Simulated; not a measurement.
The coordinates of a crystal:

```
CELL_PARAMETERS angstrom
4.45960 0.00000 0.00000
0.00000 4.59543 0.00000
0.00000 0.00000 6.40287
ATOMIC_POSITIONS crystal
Tb 0.50000 0.50000 0.00000
Bi 0.00000 0.00000 0.00000
Tb 0.00000 0.00000 0.50000
Bi 0.50000 0.50000 0.50000
```

**Describe what this structure looks like.**

The formula is TbBi. The atoms follow space group Immm (No. 71); the Bravais lattice is body-centred orthorhombic. One cell contains 2 Tb, 2 Bi, 4 atoms in all. Each Tb has six Bi in an octahedral arrangement at 3.20 Å. Bi is linked to six Tb in an octahedral arrangement at 3.20 Å. The bonds build a three-dimensional framework.

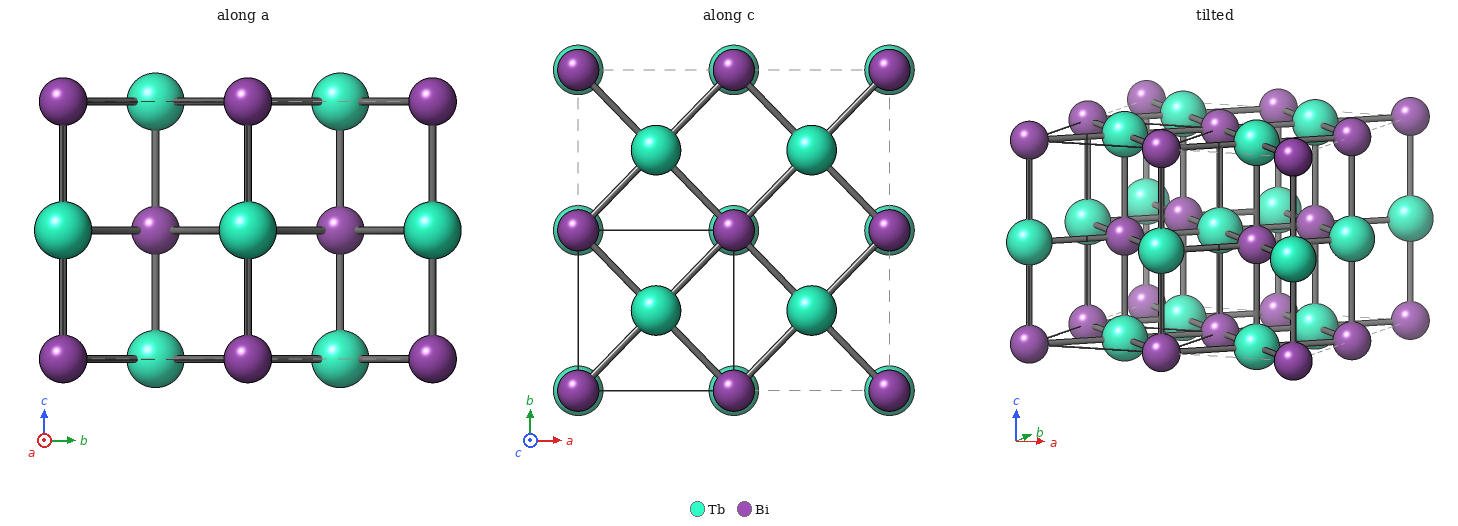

Structure drawing (ball-and-stick), viewed along the a axis, along the c axis and slightly off an axis. A block of 2×2×1 cells is shown, with one conventional unit cell in solid outline.

The cell started as a structure type known for this compound. The cell was then strained or its atoms displaced on purpose. It was set up as input for a calculation with the program.

Timing: the PBE single point behind this (4 atoms in its input) was stopped at its time limit after 69 s of wall time on 2 threads of Arm Neoverse V2, with a peak memory of 1.2 GiB. The host was shared, and the program was a development build.
